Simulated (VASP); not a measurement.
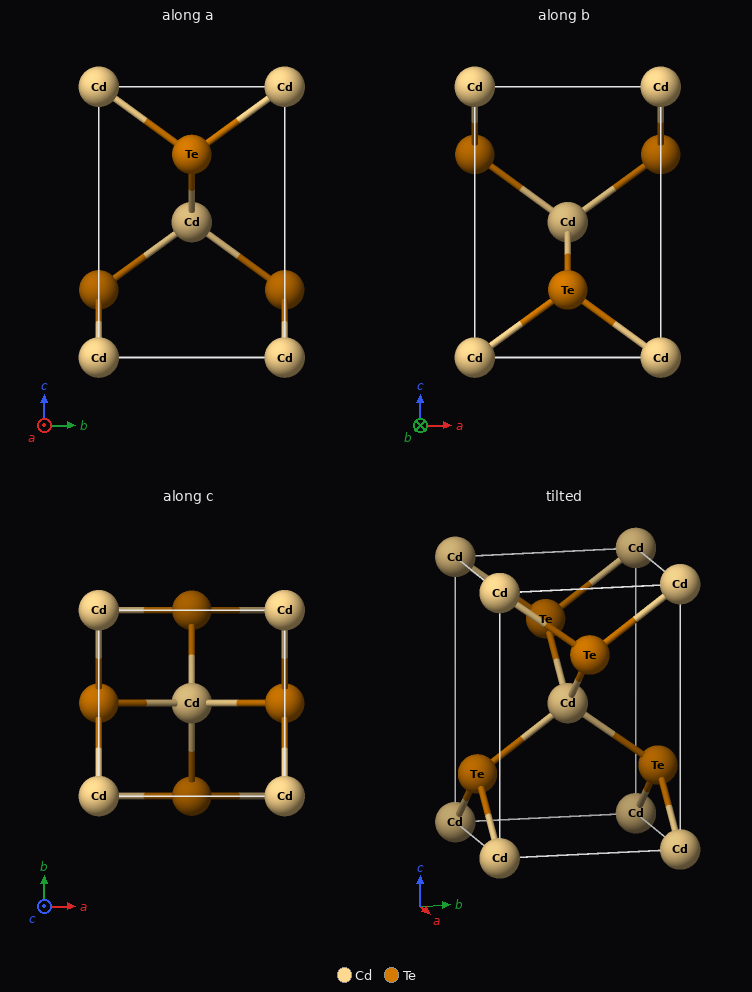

The image is a ball-and-stick drawing of a crystal, viewed along the a axis, along the b axis, along the c axis and slightly off an axis. Thin lines show the conventional unit cell, with boundary atoms drawn in all their periodic places.

Lattice parameters: a = 4.639 Å, b = 4.639 Å, c = 6.757 Å, α = 90.00°, β = 90.00°, γ = 90.00°. Put a along x and b in the xy plane.

From the views, write a POSCAR file.

Answer.
```
Cd Te
1.0
     4.639    0.000    0.000
     0.000    4.639    0.000
     0.000    0.000    6.757
Cd Te
2 2
Direct
  0.0000 0.0000 0.0000
  0.5000 0.5000 0.5000
  0.5000 0.0000 0.2500
  0.0000 0.5000 0.7500
```

Starting structure: a structure type filled with these elements by a generator (whether the compound takes this form wasn't checked). The cell was then strained or its atoms displaced on purpose. It was run through VASP as a DFT input.

The PBE single point behind this (2 atoms in its input) needed 38 s of wall time on one MPI rank of Intel Xeon Platinum 8488C. The command was `mpirun -np 1 vasp_std`. The host was shared with other jobs.
